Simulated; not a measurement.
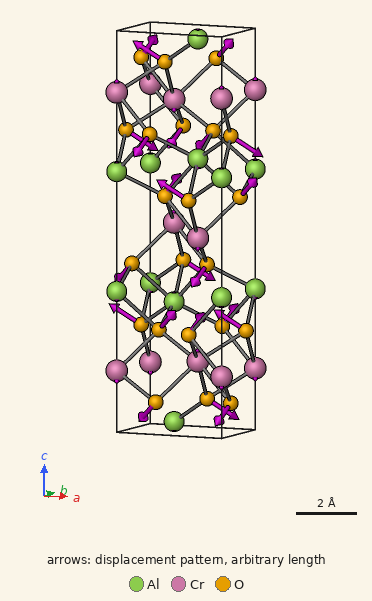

Normal modes of solid AlCrO$_{3}$ (a generated structure), space group R-3 (No. 148), at the zone centre. The optical levels lie at 262, 278 (×2), 333 (×2), 335 (×2), 353, 382, 400 (×2), 438 (×2), 454, 487, 508 (×2), 511 (×2), 520, 554, 610 (×2), 626, 652 (×2), 702 cm⁻¹. One mode is drawn. The purple arrows are the displacements of the atoms (eigenvector over the root of the mass), of arbitrary overall length and sign. A ball-and-stick model of the conventional cell (3 times the calculation's cell), seen from a free direction. Lengths and directions refer to the drawn axes.

Computed with DFT PBE, scalar-relativistic, plane waves, PAW. Set-up: plane-wave cutoff 420 eV; k-point mesh 6 × 6 × 6; occupations gaussian; smearing width 0.02 eV; collinear spin.

Frequencies are those without the non-analytic (LO–TO) term.

### Which of these frequencies is the drawn mode's?

The level at 454 cm⁻¹. This is the A_g mode, optical level 9 of 18, counted from below, Raman-active by symmetry. Atoms of one kind move against one another, with no net shift of any sublattice; the kinetic energy is shared as O 98 %, Cr 2 %.

Timing: the PBE phonon run behind this needed 55 min (wall time) on 4 threads of Intel Xeon at 2.7 GHz, with a peak memory of 3.3 GiB. Launch command: `dft run input.yaml --threads 4 --pin off --max-ram 8192MiB --backend cpu --events-out ev --progress --plain --runs-dir out`. The host was shared, and the program was a development build.
